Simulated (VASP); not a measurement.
MgZn₂O₃: geometry relaxation (part 4 of 4)

MgZn₂O₃ (Cmc2₁, 12 atoms in the cell); Kohn-Sham DFT of a periodic cell, PBE, VASP PAW PBE potentials, recommended, no spin polarisation (VASP 6.6.1); cutoff 520 eV, 3×3×3 k-mesh, Gaussian smearing of 0.15 eV. The structure was built on a prototype by a generator; it need not be a known phase.

Geometry of the input (Å; fractional positions):
```
4.8900  -2.8150  0.0000
4.8900  2.8150  0.0000
0.0000  0.0000  5.1500
Mg 0.3333  0.6667  0.5000
Mg 0.6667  0.3333  0.0000
Zn -0.0000  0.6666  0.0000
Zn 0.6666  -0.0000  0.5000
Zn -0.0000  0.3334  0.5000
Zn 0.3334  -0.0000  0.0000
O  -0.0000  0.6666  0.3800
O  0.6666  -0.0000  0.8800
O  -0.0000  0.3334  0.8800
O  0.3334  -0.0000  0.3800
O  0.3333  0.6667  0.8800
O  0.6667  0.3333  0.3800
```

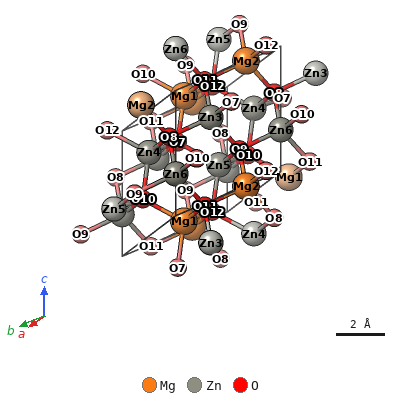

Figure 1. The geometry at step 6 of the log (ball-and-stick view of the reduced cell, seen at an oblique angle; neighbours outside the cell are drawn fainter; atoms are numbered from 1 in the order of the input).

Parts of OUTCAR, continued:
```
 k-point     7 :       0.3333    0.3333    0.3333
  band No.  band energies     occupation
      1     -16.0423      2.00000
      2     -15.7663      2.00000
      3     -15.7331      2.00000
      4     -15.6643      2.00000
      5     -15.5285      2.00000
      6     -15.5276      2.00000
      7      -4.3172      2.00000
      8      -4.2947      2.00000
      9      -4.2315      2.00000
     10      -4.1810      2.00000
     11      -4.1325      2.00000
     12      -4.0711      2.00000
     13      -3.9828      2.00000
     14      -3.8881      2.00000
     15      -3.8406      2.00000
     16      -3.8203      2.00000
     17      -3.7939      2.00000
     18      -3.7628      2.00000
     19      -3.5039      2.00000
     20      -3.4262      2.00000
     21      -3.3252      2.00000
     22      -3.2702      2.00000
     23      -3.1935      2.00000
     24      -3.1609      2.00000
     25      -3.0852      2.00000
     26      -3.0001      2.00000
     27      -2.5612      2.00000
     28      -2.5365      2.00000
     29      -2.2206      2.00000
     30      -2.0570      2.00000
     31      -1.7980      2.00000
     32      -1.4237      2.00000
     33      -0.9817      2.00000
     34      -0.7747      2.00000
     35      -0.7141      2.00000
     36      -0.5004      2.00000
     37      -0.3913      2.00000
     38      -0.3754      2.00000
     39      -0.1652      2.00000
     40       0.0804      2.00000
     41       0.0869      2.00000
     42       0.1848      2.00000
     43       0.4639      2.00000
     44       0.4675      2.00000
     45       4.9320      0.00000
     46       6.6759      0.00000
     47       6.8804      0.00000
     48       7.2128      0.00000
     49       7.8818      0.00000
     50       8.0811      0.00000
     51       9.3219      0.00000
     52       9.7092      0.00000

 k-point     8 :      -0.3333    0.3333    0.3333
  band No.  band energies     occupation
      1     -15.8665      2.00000
      2     -15.8391      2.00000
      3     -15.7545      2.00000
      4     -15.6676      2.00000
      5     -15.6079      2.00000
      6     -15.5324      2.00000
      7      -4.3944      2.00000
      8      -4.3403      2.00000
      9      -4.3066      2.00000
     10      -4.2233      2.00000
     11      -4.2065      2.00000
     12      -4.0548      2.00000
     13      -3.9568      2.00000
     14      -3.8714      2.00000
     15      -3.8610      2.00000
     16      -3.8424      2.00000
     17      -3.8162      2.00000
     18      -3.7955      2.00000
     19      -3.4534      2.00000
     20      -3.4062      2.00000
     21      -3.3545      2.00000
     22      -3.2756      2.00000
     23      -3.2016      2.00000
     24      -3.1188      2.00000
     25      -3.0629      2.00000
     26      -3.0629      2.00000
     27      -2.4049      2.00000
     28      -2.3975      2.00000
     29      -2.2866      2.00000
     30      -2.0732      2.00000
     31      -1.6780      2.00000
     32      -1.4024      2.00000
     33      -1.0338      2.00000
     34      -0.8349      2.00000
     35      -0.6723      2.00000
     36      -0.3877      2.00000
     37      -0.3834      2.00000
     38      -0.2774      2.00000
     39      -0.0021      2.00000
     40       0.0581      2.00000
     41       0.1317      2.00000
     42       0.2947      2.00000
     43       0.3517      2.00000
     44       0.3661      2.00000
     45       5.8535      0.00000
     46       5.9728      0.00000
     47       6.4317      0.00000
     48       7.2863      0.00000
     49       7.4330      0.00000
     50       7.7627      0.00000
     51       9.6294      0.00000
     52       9.6897      0.00000

------------------------ aborting loop because EDIFF is reached ----------------------------------------

  FORCE on cell =-STRESS in cart. coord.  units (eV):
  Direction    XX          YY          ZZ          XY          YZ          ZX
  --------------------------------------------------------------------------------------
  -------------------------------------------------------------------------------------
  Total       -0.4500050     -0.3620611     -0.1723963      0.0000000      0.0000000      0.0000000
  in kB       -4.8812955     -3.9273510     -1.8700174      0.0000000      0.0000000      0.0000000
  external PRESSURE =      -3.5595547 kB  Pullay stress =       0.0000000 kB

 VOLUME and BASIS-vectors are now :
 -----------------------------------------------------------------------------
  energy-cutoff  :      520.00
  volume of cell :      147.70
      direct lattice vectors                 reciprocal lattice vectors
     4.936382152 -2.846401932  0.000000000     0.101288755 -0.175660364  0.000000000
     4.936382152  2.846401932  0.000000000     0.101288755  0.175660364  0.000000000
     0.000000000  0.000000000  5.256029434     0.000000000  0.000000000  0.190257686

 POSITION                                       TOTAL-FORCE (eV/Angst)
 -----------------------------------------------------------------------------------
      4.93638      0.95313      2.62645         0.000000     -0.002091      0.038395
      4.93638     -0.95313      5.25447         0.000000      0.002091      0.038395
      3.29168      1.89692      5.24775         0.016479     -0.007296     -0.007188
      3.29168     -1.89692      2.61973         0.016479      0.007296     -0.007188
      6.58108     -1.89692      2.61973        -0.016479      0.007296     -0.007188
      6.58108      1.89692      5.24775        -0.016479     -0.007296     -0.007188
      3.30197      1.89044      2.00760         0.022686     -0.009005     -0.000791
      3.30197     -1.89044      4.63562         0.022686      0.009005     -0.000791
      6.57079     -1.89044      4.63562        -0.022686      0.009005     -0.000791
      6.57079      1.89044      2.00760        -0.022686     -0.009005     -0.000791
      4.93638      0.93284      4.62281         0.000000     -0.055955     -0.022437
      4.93638     -0.93284      1.99479         0.000000      0.055955     -0.022437
 -----------------------------------------------------------------------------------
    total drift:                               -0.000002     -0.000000      0.011117

  FREE ENERGIE OF THE ION-ELECTRON SYSTEM (eV)
  ---------------------------------------------------
  free  energy   TOTEN  =       -59.3280863509 eV

  energy  without entropy=      -59.3280863509  energy(sigma->0) =      -59.32808635

 reached required accuracy - stopping structural energy minimisation
```

CONTCAR:
```
MgZn2O3
   1.00000000000000
     4.9363821524076315   -2.8464019318981304    0.0000000000000000
     4.9363821524076315    2.8464019318981304    0.0000000000000000
     0.0000000000000000    0.0000000000000000    5.2560294338165088
  Mg              Zn              O
     2     4     6
Direct
     0.3325722426161226    0.6674277573838775    0.4997028047589375
     0.6674277573838775    0.3325722426161226    0.9997028047589375
     0.0001965517165419    0.6666238414652850    0.9984245086581115
     0.6666238414652850    0.0001965517165419    0.4984245086581114
     0.9998034482834581    0.3333761585347150    0.4984245086581114
     0.3333761585347150    0.9998034482834581    0.9984245086581115
     0.0023773617691593    0.6665280347243241    0.3819619578703972
     0.6665280347243241    0.0023773617691593    0.8819619578703972
     0.9976226382308406    0.3334719652756761    0.8819619578703972
     0.3334719652756761    0.9976226382308406    0.3819619578703972
     0.3361372707301170    0.6638627292698832    0.8795242621840530
     0.6638627292698832    0.3361372707301170    0.3795242621840528

  0.00000000E+00  0.00000000E+00  0.00000000E+00
  0.00000000E+00  0.00000000E+00  0.00000000E+00
  0.00000000E+00  0.00000000E+00  0.00000000E+00
  0.00000000E+00  0.00000000E+00  0.00000000E+00
  0.00000000E+00  0.00000000E+00  0.00000000E+00
  0.00000000E+00  0.00000000E+00  0.00000000E+00
  0.00000000E+00  0.00000000E+00  0.00000000E+00
  0.00000000E+00  0.00000000E+00  0.00000000E+00
  0.00000000E+00  0.00000000E+00  0.00000000E+00
  0.00000000E+00  0.00000000E+00  0.00000000E+00
  0.00000000E+00  0.00000000E+00  0.00000000E+00
  0.00000000E+00  0.00000000E+00  0.00000000E+00
```

Trajectory as extended XYZ (Å, eV, eV/Å), 12 frames, from step=0 to step=11:
```
12
Lattice="4.8900 -2.8150 0.0000 4.8900 2.8150 0.0000 0.0000 0.0000 5.1500" Properties=species:S:1:pos:R:3:forces:R:3 step=0 energy=-59.19056
Mg    4.8900    0.9385    2.5750    0.0000   0.0960  -0.1664
Mg    4.8900   -0.9385    0.0000    0.0000  -0.0960  -0.1664
Zn    3.2597    1.8765    0.0000   -0.0042  -0.0068  -0.2069
Zn    3.2597   -1.8765    2.5750   -0.0042   0.0068  -0.2069
Zn    1.6303    0.9385    2.5750    0.0042   0.0068  -0.2069
Zn    1.6303   -0.9385    0.0000    0.0042  -0.0068  -0.2069
O     3.2597    1.8765    1.9570    0.2256  -0.1508   0.2737
O     3.2597   -1.8765    4.5320    0.2256   0.1508   0.2737
O     1.6303    0.9385    4.5320   -0.2256   0.1508   0.2737
O     1.6303   -0.9385    1.9570   -0.2256  -0.1508   0.2737
O     4.8900    0.9385    4.5320    0.0000  -0.2765   0.0326
O     4.8900   -0.9385    1.9570    0.0000   0.2765   0.0326
12
Lattice="4.9757 -2.8687 0.0000 4.9757 2.8687 0.0000 0.0000 0.0000 5.3102" Properties=species:S:1:pos:R:3:forces:R:3 step=1 energy=-59.28766
Mg    4.9757    0.9611    2.6468    0.0000  -0.0177   0.1378
Mg    4.9757   -0.9611    5.3020    0.0000   0.0177   0.1378
Zn    3.3166    1.9119    5.3000    0.0213  -0.0054   0.0371
Zn    3.3166   -1.9119    2.6448    0.0213   0.0054   0.0371
Zn    6.6348   -1.9119    2.6448   -0.0213   0.0054   0.0371
Zn    6.6348    1.9119    5.3000   -0.0213  -0.0054   0.0371
O     3.3279    1.9048    2.0315    0.0049   0.0091  -0.0635
O     3.3279   -1.9048    4.6866    0.0049  -0.0091  -0.0635
O     6.6235   -1.9048    4.6866   -0.0049  -0.0091  -0.0635
O     6.6235    1.9048    2.0315   -0.0049   0.0091  -0.0635
O     4.9757    0.9428    4.6746    0.0000  -0.0472  -0.0850
O     4.9757   -0.9428    2.0195    0.0000   0.0472  -0.0850
12
Lattice="4.9442 -2.8489 0.0000 4.9442 2.8489 0.0000 0.0000 0.0000 5.2514" Properties=species:S:1:pos:R:3:forces:R:3 step=2 energy=-59.32449
Mg    4.9442    0.9528    2.6204    0.0000   0.0233   0.0449
Mg    4.9442   -0.9528    5.2461    0.0000  -0.0233   0.0449
Zn    3.2957    1.8989    5.2448    0.0165  -0.0036  -0.0319
Zn    3.2957   -1.8989    2.6191    0.0165   0.0036  -0.0319
Zn    6.5928   -1.8989    2.6191   -0.0165   0.0036  -0.0319
Zn    6.5928    1.8989    5.2448   -0.0165  -0.0036  -0.0319
O     3.3028    1.8944    2.0042    0.0787  -0.0407   0.0362
O     3.3028   -1.8944    4.6299    0.0787   0.0407   0.0362
O     6.5856   -1.8944    4.6299   -0.0787   0.0407   0.0362
O     6.5856    1.8944    2.0042   -0.0787  -0.0407   0.0362
O     4.9442    0.9412    4.6222    0.0000  -0.1160  -0.0535
O     4.9442   -0.9412    1.9966    0.0000   0.1160  -0.0535
12
Lattice="4.9476 -2.8510 0.0000 4.9476 2.8510 0.0000 0.0000 0.0000 5.2576" Properties=species:S:1:pos:R:3:forces:R:3 step=3 energy=-59.32439
Mg    4.9476    0.9537    2.6232    0.0000   0.0190   0.0558
Mg    4.9476   -0.9537    5.2520    0.0000  -0.0190   0.0558
Zn    3.2979    1.9003    5.2507    0.0174  -0.0031  -0.0224
Zn    3.2979   -1.9003    2.6219    0.0174   0.0031  -0.0224
Zn    6.5972   -1.9003    2.6219   -0.0174   0.0031  -0.0224
Zn    6.5972    1.9003    5.2507   -0.0174  -0.0031  -0.0224
O     3.3055    1.8955    2.0071    0.0701  -0.0329   0.0227
O     3.3055   -1.8955    4.6359    0.0701   0.0329   0.0227
O     6.5896   -1.8955    4.6359   -0.0701   0.0329   0.0227
O     6.5896    1.8955    2.0071   -0.0701  -0.0329   0.0227
O     4.9476    0.9414    4.6278    0.0000  -0.1098  -0.0563
O     4.9476   -0.9414    1.9990    0.0000   0.1098  -0.0563
12
Lattice="4.9513 -2.8534 0.0000 4.9513 2.8534 0.0000 0.0000 0.0000 5.2647" Properties=species:S:1:pos:R:3:forces:R:3 step=4 energy=-59.32299
Mg    4.9513    0.9547    2.6264    0.0000   0.0136   0.0672
Mg    4.9513   -0.9547    5.2587    0.0000  -0.0136   0.0672
Zn    3.3004    1.9018    5.2573    0.0173  -0.0009  -0.0149
Zn    3.3004   -1.9018    2.6249    0.0173   0.0009  -0.0149
Zn    6.6022   -1.9018    2.6249   -0.0173   0.0009  -0.0149
Zn    6.6022    1.9018    5.2573   -0.0173  -0.0009  -0.0149
O     3.3085    1.8968    2.0104    0.0602  -0.0248   0.0107
O     3.3085   -1.8968    4.6427    0.0602   0.0248   0.0107
O     6.5942   -1.8968    4.6427   -0.0602   0.0248   0.0107
O     6.5942    1.8968    2.0104   -0.0602  -0.0248   0.0107
O     4.9513    0.9416    4.6341    0.0000  -0.0993  -0.0589
O     4.9513   -0.9416    2.0017    0.0000   0.0993  -0.0589
12
Lattice="4.9488 -2.8518 0.0000 4.9488 2.8518 0.0000 0.0000 0.0000 5.2598" Properties=species:S:1:pos:R:3:forces:R:3 step=5 energy=-59.32407
Mg    4.9488    0.9540    2.6242    0.0000   0.0177   0.0613
Mg    4.9488   -0.9540    5.2541    0.0000  -0.0177   0.0613
Zn    3.2987    1.9008    5.2527    0.0176  -0.0016  -0.0205
Zn    3.2987   -1.9008    2.6228    0.0176   0.0016  -0.0205
Zn    6.5988   -1.9008    2.6228   -0.0176   0.0016  -0.0205
Zn    6.5988    1.9008    5.2527   -0.0176  -0.0016  -0.0205
O     3.3065    1.8959    2.0081    0.0642  -0.0298   0.0182
O     3.3065   -1.8959    4.6380    0.0642   0.0298   0.0182
O     6.5911   -1.8959    4.6380   -0.0642   0.0298   0.0182
O     6.5911    1.8959    2.0081   -0.0642  -0.0298   0.0182
O     4.9488    0.9414    4.6298    0.0000  -0.1054  -0.0566
O     4.9488   -0.9414    1.9999    0.0000   0.1054  -0.0566
12
Lattice="4.9284 -2.8413 0.0000 4.9284 2.8413 0.0000 0.0000 0.0000 5.2454" Properties=species:S:1:pos:R:3:forces:R:3 step=6 energy=-59.32544
Mg    4.9284    0.9513    2.6198    0.0000   0.0007   0.0503
Mg    4.9284   -0.9513    5.2425    0.0000  -0.0007   0.0503
Zn    3.2859    1.8937    5.2374    0.0189  -0.0109  -0.0073
Zn    3.2859   -1.8937    2.6147    0.0189   0.0109  -0.0073
Zn    6.5708   -1.8937    2.6147   -0.0189   0.0109  -0.0073
Zn    6.5708    1.8937    5.2374   -0.0189  -0.0109  -0.0073
O     3.2957    1.8876    2.0034    0.0305  -0.0139  -0.0018
O     3.2957   -1.8876    4.6261    0.0305   0.0139  -0.0018
O     6.5610   -1.8876    4.6261   -0.0305   0.0139  -0.0018
O     6.5610    1.8876    2.0034   -0.0305  -0.0139  -0.0018
O     4.9284    0.9332    4.6145    0.0000  -0.0694  -0.0320
O     4.9284   -0.9332    1.9918    0.0000   0.0694  -0.0320
12
Lattice="4.9375 -2.8460 0.0000 4.9375 2.8460 0.0000 0.0000 0.0000 5.2519" Properties=species:S:1:pos:R:3:forces:R:3 step=7 energy=-59.32655
Mg    4.9375    0.9525    2.6218    0.0000   0.0079   0.0534
Mg    4.9375   -0.9525    5.2477    0.0000  -0.0079   0.0534
Zn    3.2916    1.8969    5.2443    0.0175  -0.0048  -0.0147
Zn    3.2916   -1.8969    2.6183    0.0175   0.0048  -0.0147
Zn    6.5834   -1.8969    2.6183   -0.0175   0.0048  -0.0147
Zn    6.5834    1.8969    5.2443   -0.0175  -0.0048  -0.0147
O     3.3005    1.8913    2.0055    0.0444  -0.0233   0.0102
O     3.3005   -1.8913    4.6315    0.0444   0.0233   0.0102
O     6.5745   -1.8913    4.6315   -0.0444   0.0233   0.0102
O     6.5745    1.8913    2.0055   -0.0444  -0.0233   0.0102
O     4.9375    0.9369    4.6214    0.0000  -0.0871  -0.0445
O     4.9375   -0.9369    1.9954    0.0000   0.0871  -0.0445
12
Lattice="4.9390 -2.8468 0.0000 4.9390 2.8468 0.0000 0.0000 0.0000 5.2529" Properties=species:S:1:pos:R:3:forces:R:3 step=8 energy=-59.32649
Mg    4.9390    0.9527    2.6221    0.0000   0.0092   0.0546
Mg    4.9390   -0.9527    5.2486    0.0000  -0.0092   0.0546
Zn    3.2926    1.8974    5.2454    0.0181  -0.0052  -0.0155
Zn    3.2926   -1.8974    2.6189    0.0181   0.0052  -0.0155
Zn    6.5854   -1.8974    2.6189   -0.0181   0.0052  -0.0155
Zn    6.5854    1.8974    5.2454   -0.0181  -0.0052  -0.0155
O     3.3013    1.8919    2.0059    0.0489  -0.0237   0.0117
O     3.3013   -1.8919    4.6323    0.0489   0.0237   0.0117
O     6.5767   -1.8919    4.6323   -0.0489   0.0237   0.0117
O     6.5767    1.8919    2.0059   -0.0489  -0.0237   0.0117
O     4.9390    0.9375    4.6225    0.0000  -0.0915  -0.0469
O     4.9390   -0.9375    1.9960    0.0000   0.0915  -0.0469
12
Lattice="4.9382 -2.8464 0.0000 4.9382 2.8464 0.0000 0.0000 0.0000 5.2524" Properties=species:S:1:pos:R:3:forces:R:3 step=9 energy=-59.32653
Mg    4.9382    0.9526    2.6219    0.0000   0.0086   0.0535
Mg    4.9382   -0.9526    5.2481    0.0000  -0.0086   0.0535
Zn    3.2921    1.8971    5.2448    0.0172  -0.0051  -0.0145
Zn    3.2921   -1.8971    2.6186    0.0172   0.0051  -0.0145
Zn    6.5844   -1.8971    2.6186   -0.0172   0.0051  -0.0145
Zn    6.5844    1.8971    5.2448   -0.0172  -0.0051  -0.0145
O     3.3009    1.8916    2.0057    0.0457  -0.0245   0.0093
O     3.3009   -1.8916    4.6319    0.0457   0.0245   0.0093
O     6.5755   -1.8916    4.6319   -0.0457   0.0245   0.0093
O     6.5755    1.8916    2.0057   -0.0457  -0.0245   0.0093
O     4.9382    0.9372    4.6219    0.0000  -0.0891  -0.0430
O     4.9382   -0.9372    1.9957    0.0000   0.0891  -0.0430
12
Lattice="4.9379 -2.8462 0.0000 4.9379 2.8462 0.0000 0.0000 0.0000 5.2521" Properties=species:S:1:pos:R:3:forces:R:3 step=10 energy=-59.32654
Mg    4.9379    0.9526    2.6218    0.0000   0.0082   0.0531
Mg    4.9379   -0.9526    5.2479    0.0000  -0.0082   0.0531
Zn    3.2919    1.8970    5.2446    0.0163  -0.0052  -0.0132
Zn    3.2919   -1.8970    2.6185    0.0163   0.0052  -0.0132
Zn    6.5839   -1.8970    2.6185   -0.0163   0.0052  -0.0132
Zn    6.5839    1.8970    5.2446   -0.0163  -0.0052  -0.0132
O     3.3007    1.8915    2.0056    0.0425  -0.0227   0.0087
O     3.3007   -1.8915    4.6317    0.0425   0.0227   0.0087
O     6.5750   -1.8915    4.6317   -0.0425   0.0227   0.0087
O     6.5750    1.8915    2.0056   -0.0425  -0.0227   0.0087
O     4.9379    0.9371    4.6216    0.0000  -0.0845  -0.0442
O     4.9379   -0.9371    1.9956    0.0000   0.0845  -0.0442
12
Lattice="4.9364 -2.8464 0.0000 4.9364 2.8464 0.0000 0.0000 0.0000 5.2560" Properties=species:S:1:pos:R:3:forces:R:3 step=11 energy=-59.32809
Mg    4.9364    0.9531    2.6265    0.0000  -0.0021   0.0384
Mg    4.9364   -0.9531    5.2545    0.0000   0.0021   0.0384
Zn    3.2917    1.8969    5.2477    0.0165  -0.0073  -0.0072
Zn    3.2917   -1.8969    2.6197    0.0165   0.0073  -0.0072
Zn    6.5811   -1.8969    2.6197   -0.0165   0.0073  -0.0072
Zn    6.5811    1.8969    5.2477   -0.0165  -0.0073  -0.0072
O     3.3020    1.8904    2.0076    0.0227  -0.0090  -0.0008
O     3.3020   -1.8904    4.6356    0.0227   0.0090  -0.0008
O     6.5708   -1.8904    4.6356   -0.0227   0.0090  -0.0008
O     6.5708    1.8904    2.0076   -0.0227  -0.0090  -0.0008
O     4.9364    0.9328    4.6228    0.0000  -0.0560  -0.0224
O     4.9364   -0.9328    1.9948    0.0000   0.0560  -0.0224
```

Summary:

- outcome: converged
- space group (tolerance 0.01 Å): Cmc2₁ (36)
- electrons treated: 88
- free energy: −59.3281 eV
- gap on the k-point mesh: 1.61 eV
- pressure: −0.36 GPa
- final volume: 147.70 Å³
- largest force (length of the vector) at the end: 0.060 eV/Å
- final cell: a = 5.698 Å, b = 5.698 Å, c = 5.256 Å, α = 90.00°, β = 90.00°, γ = 59.94°
- hardware: 1 thread of AMD EPYC (Zen 5), 192 GiB of memory available, shared host
- wall time: 2.5 min
- peak memory: 0.17 GiB
